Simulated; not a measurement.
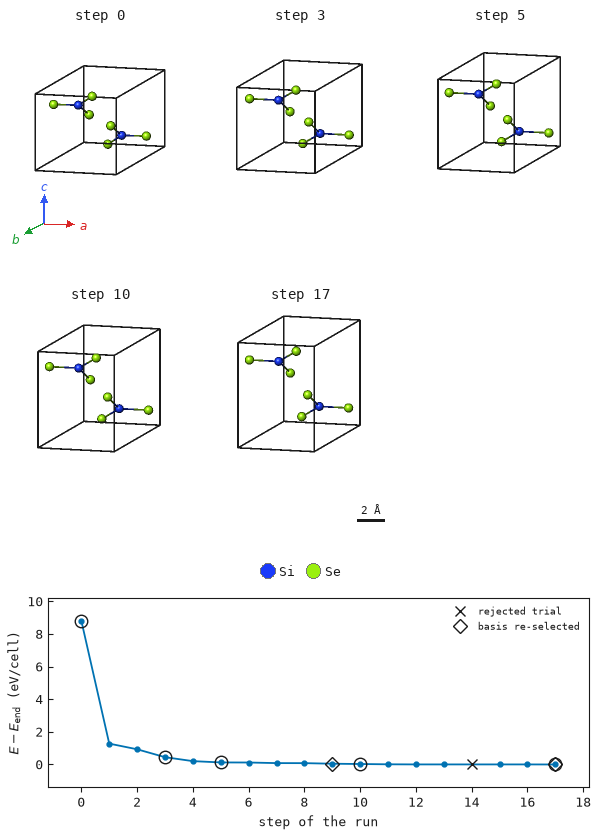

Frames of a relaxation of solid SiSe$_{3}$ (a generated structure, set up in P6_3/m), marked on the history of the run. The picture is a ball-and-stick view of the cell of the calculation, reduced to other axes, seen from a free direction. Lengths and directions refer to the drawn axes.

These are results of an electronic-structure code, DFT, PAW plane waves, PBE, not measurements.

The input:
```yaml
crystal:
  lattice:
    - [3.087372, 5.347483, 0.0]
    - [-3.087372, 5.347483, 0.0]
    - [0.0, 0.0, 6.408528]
  atoms:
    - { symbol: Si, position: [0.6667, 0.6666, 0.25] }
    - { symbol: Si, position: [0.3334, 0.3333, 0.75] }
    - { symbol: Se, position: [0.35498, 0.96175, 0.25] }
    - { symbol: Se, position: [0.03825, 0.31673, 0.75] }
    - { symbol: Se, position: [0.68327, 0.35498, 0.25] }
    - { symbol: Se, position: [0.64502, 0.03825, 0.75] }
    - { symbol: Se, position: [0.96175, 0.68327, 0.25] }
    - { symbol: Se, position: [0.31673, 0.64502, 0.75] }
  symmetry: { tolerance: 0.0003 }
kpoints:
  mp_grid: { grid: [4, 4, 3], shift: [0, 0, 0] }
magnetization:
  spin_polarized: false
scf:
  occupations: { method: cold, width: 0.2773 }
hamiltonian:
  pseudopotentials: { kind: paw }
  xc: pbe
basis:
  ecutwfc: 420
output:
  forces: true
  stress: true
  eigenvalues: true
  write_density: true
  write_potential: true
  elf: true
  volumetric_format: npy
relax:
  max_steps: 40
  cell: {}
```

Command:
```bash
dft run input.yaml --threads 1 --pin off --max-ram 2560MiB --backend cpu --events-out ev --progress --plain --runs-dir out
```

### What happens along the run?

Over 14 accepted moves (17 points after the start) the energy falls by 8.812 eV per cell of the calculation. The largest force component goes from 10 to 0.00089 eV/Å. The pressure goes from 29.60 to 0.01 GPa. The line search rejected the trial step at point 14 of the run, counted from 0. The SCF was repeated twice at an unchanged geometry on a basis and grid sized afresh for the cell, which shifted the energy by 35.1 meV per cell of the calculation at most. The largest moves relative to the cell, 0.47 Å, are those of Se3, Se4, Se5, Se6, Se7 and Se8. Se7 goes along [1 −3 0]. Si stays in place. The drawn cell changes as follows: a = b 6.175 → 5.802 Å (−6.0 %), c 6.409 → 8.814 Å (+37.5 %); the volume changes by +21.4 %. Among the contacts that change: Se3–Se5 3.864 → 3.129 Å, Se3–Se5 (another image) 3.248 → 3.856 Å, Se3–Se5 (another image) 3.609 → 3.125 Å, Si1–Se3 1.875 → 2.226 Å. The space group stays P6_3/m (No. 176). Energy changes below include the shifts from bases selected anew. From step 0 to 3: Se atoms move most (0.41 Å), volume −0.3 %, energy −8.364 eV per cell of the calculation. From step 3 to 5: Se atoms move most (0.09 Å), volume +3.8 %, energy −0.322 eV per cell of the calculation. From step 5 to 10: Se atoms move most (0.02 Å), volume +7.2 %, energy −97.2 meV per cell of the calculation. From step 10 to 17: volume +9.4 %, energy −28.6 meV per cell of the calculation.

| step | E − E(0), meV/atom | largest force component, eV/Å | pressure, GPa | volume, Å³/atom | note |
| --- | --- | --- | --- | --- | --- |
| 0 | 0.00 | 10.1090 | 29.60 | 26.451 |  |
| 1 | -941.52 | 1.2909 | 3.35 | 28.224 |  |
| 2 | -984.93 | 0.8118 | 1.97 | 27.170 |  |
| 3 | -1045.50 | 0.3614 | 0.68 | 26.378 |  |
| 4 | -1075.82 | 0.0920 | 1.46 | 25.901 |  |
| 5 | -1085.76 | 0.1742 | -0.30 | 27.379 |  |
| 6 | -1086.32 | 0.2851 | -0.36 | 27.974 |  |
| 7 | -1090.93 | 0.0065 | -0.01 | 28.919 |  |
| 8 | -1091.22 | 0.0013 | 0.01 | 28.642 |  |
| 9 | -1095.61 | 0.0027 | 0.24 | 28.642 | same geometry, new basis |
| 10 | -1097.91 | 0.0011 | 0.16 | 29.358 |  |
| 11 | -1100.12 | 0.0007 | 0.09 | 30.495 |  |
| 12 | -1100.95 | 0.0030 | -0.01 | 31.643 |  |
| 13 | -1100.99 | 0.0002 | 0.07 | 32.042 |  |
| 14 | -1100.98 | 0.0268 | -0.03 | 32.077 | rejected |
| 15 | -1101.00 | 0.0032 | 0.05 | 32.056 |  |
| 16 | -1101.01 | 0.0004 | 0.00 | 32.115 |  |
| 17 | -1101.48 | 0.0009 | 0.01 | 32.115 | same geometry, new basis |

Time and hardware: the run behind this (8 atoms in its input) took 91 s on one thread (processor not recorded). The program was a development build.
